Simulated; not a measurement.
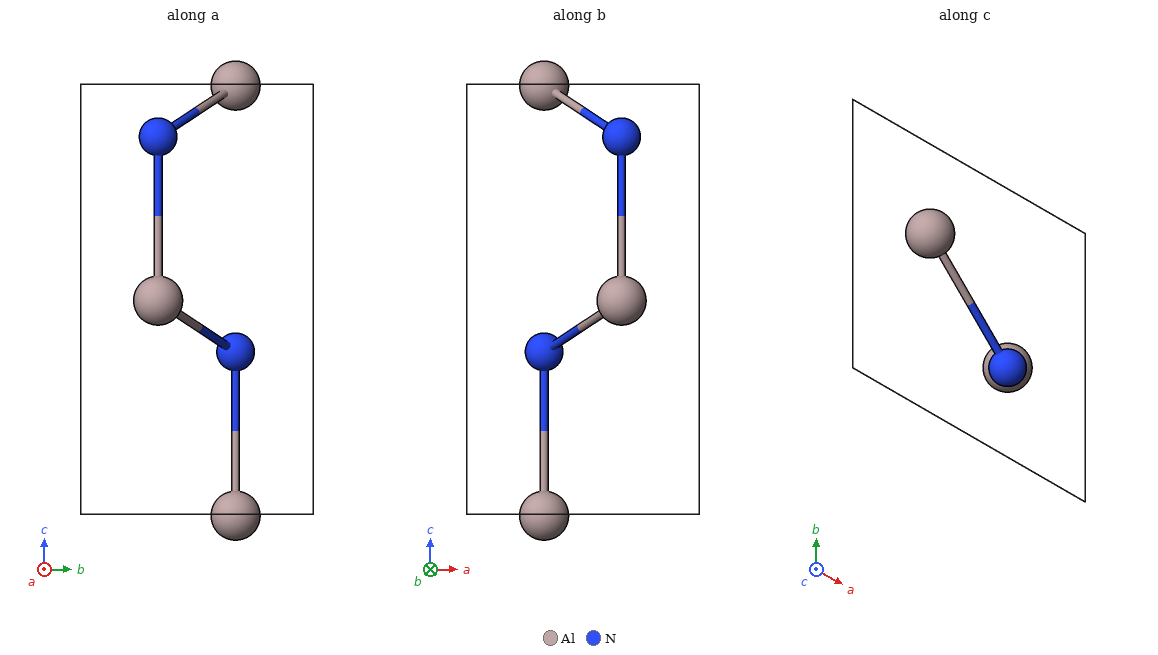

The crystal in a ball-and-stick representation, seen along the a axis, along the b axis and along the c axis. Thin lines show the conventional unit cell, with boundary atoms drawn in all their periodic places.

Lattice parameters: a = 3.200 Å, b = 3.200 Å, c = 5.128 Å, α = 90.00°, β = 90.00°, γ = 120.00°. Put a along x and b in the xy plane.

Question: Record the structure as a POSCAR file, with free fractional coordinates to two decimals.

Answer:
```
Al N
1.0
     3.200    0.000    0.000
    -1.600    2.771    0.000
     0.000    0.000    5.128
Al N
2 2
Direct
  0.3333 0.6667 0.00
  0.6667 0.3333 0.50
  0.3333 0.6667 0.38
  0.6667 0.3333 0.88
```

Source of the structure: a structure type filled with these elements by a generator (whether the compound takes this form wasn't checked). The cell was then strained or its atoms displaced on purpose. It went into a calculation with the program.

At this level of theory the cell isn't at rest (stretched, at -16 GPa), so its distances can differ from those at equilibrium, the more so the softer the solid.

Cost: the HSE06 single point behind this (4 atoms in its input) took 24 s of wall time on 2 threads of Intel Xeon Platinum 8488C (Sapphire Rapids). Launch command: `dft run input.yaml --threads 2 --pin off --max-ram 2211MiB --backend cpu --events-out ev --progress --plain --runs-dir out`. The host was shared, and the program was a development build.
